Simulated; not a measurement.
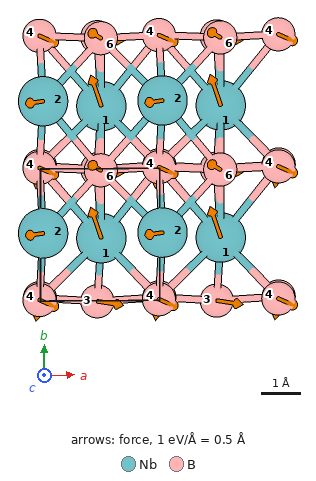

Starting geometry of a crystal of NbB2 (a generated structure, set up in P1) (coarse preliminary run) with the computed forces as orange arrows. The picture is a ball-and-stick view of the cell of the calculation, repeated 2 × 2 × 1 with one cell outlined, seen along the c axis.

Computed with an electronic-structure code, DFT PBE, scalar-relativistic, plane waves, PAW.

Input file:
```yaml
crystal:
  lattice:
    - [-1.5448991043, 2.6469865379, 0.0101975139]
    - [-0.052946225, -0.0179649736, 3.391587866]
    - [4.6712037053, 2.6680635134, -0.0887343069]
  atoms:
    - { symbol: Nb, position: [0.509726094, 0.4730902106, 0.4873629688] }
    - { symbol: Nb, position: [0.0222509986, 0.5128292681, 0.983622586] }
    - { symbol: B, position: [0.4758276503, -0.0045204143, 0.1779024409] }
    - { symbol: B, position: [-0.0081609669, 0.0082785934, 0.6887700009] }
    - { symbol: B, position: [-0.004979223, 0.023002173, 0.3404896883] }
    - { symbol: B, position: [0.505335447, -0.0126798308, 0.8218523152] }
basis:
  ecutwfc: 420
kpoints:
  mp_grid: { grid: [8, 6, 4] }
hamiltonian:
  xc: pbe
scf:
  occupations: { method: gaussian, width: 0.2 }
  lower_state_search: "off"
output:
  forces: true
  stress: true
  eigenvalues: true
relax:
  adjacent_minimum: "off"
  f_tol: 0.025
  max_steps: 60
  cell: { stress_tol: 0.25 }
```

Command:
```bash
dft run input.yaml --threads 1 --pin off --max-ram 2048MiB --backend cpu --events-out ev --progress --plain --runs-dir out
```

Is this structure relaxed? If not, where do the atoms go?

Answer. It isn't relaxed: the largest force vector, on B4, is 2.59 eV/Å. The atoms end up moving mostly along the starting forces (cosine between the two patterns 0.96). B4 moves most relative to the cell: 0.12 Å along [1 −1 −3]. By element the largest moves are B 0.12 Å, Nb 0.12 Å. The drawn cell changes as follows: a 3.065 → 3.104 Å (+1.3 %), b 3.392 → 3.334 Å (−1.7 %), c 5.380 → 5.388 Å (+0.2 %), α 91.9° → 90.0°, β 90.5° → 90.0°, γ 89.6° → 90.0°; the volume changes by −0.2 %. Among the contacts that change: Nb2–B3 2.677 → 2.448 Å, Nb1–B5 2.254 → 2.448 Å, Nb1–B4 2.618 → 2.448 Å, Nb1–B3 2.287 → 2.450 Å. The space group (tolerance 0.01 Å) goes from P1 (No. 1) to P6/mmm (No. 191). After 4 accepted moves (5 points after the start) the energy has fallen by 105 meV per atom. The largest force component goes from 2.5 to 0.0009 eV/Å. Pressure: 4.78 GPa at the start and −0.01 GPa at the end. The SCF was repeated once at an unchanged geometry on a basis and grid sized afresh for the cell, which shifted the energy by 0.1 meV per atom at most.

The PBE cell relaxation behind this (6 atoms in its input) took 92 s of wall time on one thread of Arm Neoverse V1, with a peak memory of 0.43 GiB. The host was shared, so the time is rough. The program was a development build.
